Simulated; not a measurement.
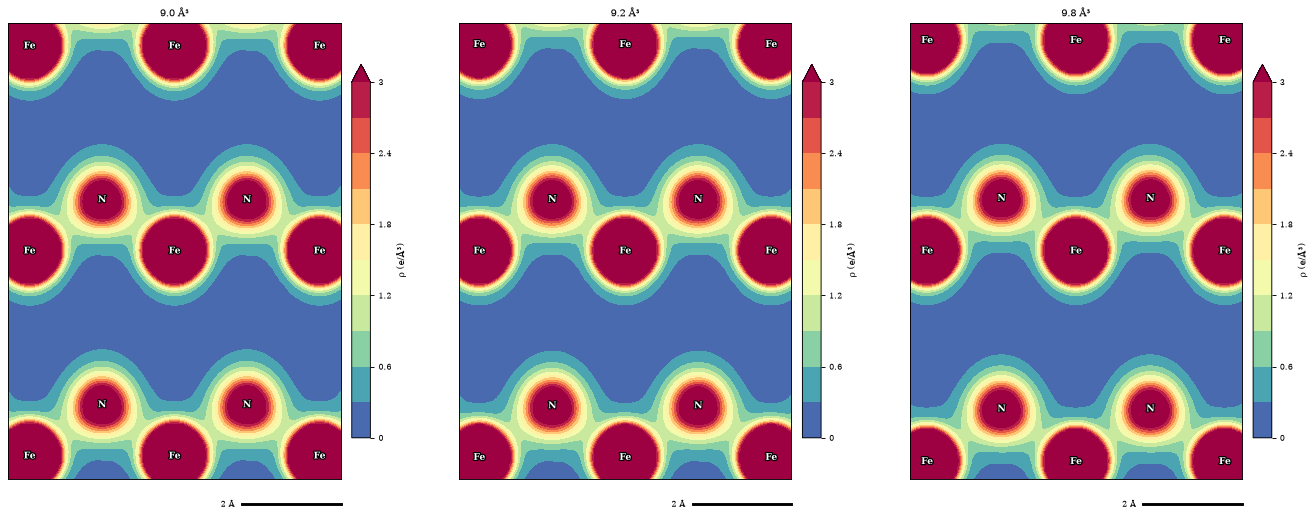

FeN. The valence electron density of cells scaled evenly to different volumes (given per atom above each panel), on the (11̄0) plane of each (indices in the axes of the cell below), at one length scale and on one colour scale.

The program warned that a starting moment wasn't kept; spin-polarised, but the moments vanished.

Level of theory: DFT, PBE, PAW with the program's default frozen-core files, scalar-relativistic.

The density is the valence pseudo-density of a PAW calculation; it isn't the true density close to the nuclei.

The largest cell:

```
Fe N
1.0
     0.00000    2.13948    2.13948
     2.13948    0.00000    2.13948
     2.13948    2.13948    0.00000
Fe N
1 1
Direct
  0.00000 0.00000 0.00000
  0.25000 0.25000 0.25000
```

| volume (Å³/atom) | Fe–N contact in the plane (Å) | ρ at its midpoint (e/Å³) | pressure (GPa) | 
| --- | --- | --- | --- |
| 9.04 | 1.804 | 1.059 | 12.1 | 
| 9.23 | 1.817 | 1.030 | 5.7 | 
| 9.42 | 1.829 | ? | ? | 
| 9.79 | 1.853 | 0.946 | −9.8 | 

> Estimate the missing row, and compare with the calculation.

Over the known rows ln ρ falls by 2.32 per Å of Fe–N distance (a least-squares line), which gives 1.000 e/Å³ at 1.829 Å; the calculation gives 1.000 e/Å³. For the pressure, a straight line in volume between the neighbouring rows gives 0.4 GPa; the calculation gives 0.0, lower because pressure rises ever faster on compression.

Run times: 4 timed runs behind this (inputs of 2 atoms) took 13 to 30 s of wall time each, on one thread of Arm Neoverse V1. Launch command: `dft run input.yaml --threads 1 --pin off --max-ram 3072MiB --backend cpu --events-out ev --progress --plain --runs-dir out`. The hosts were shared with other jobs. The program was a development build.
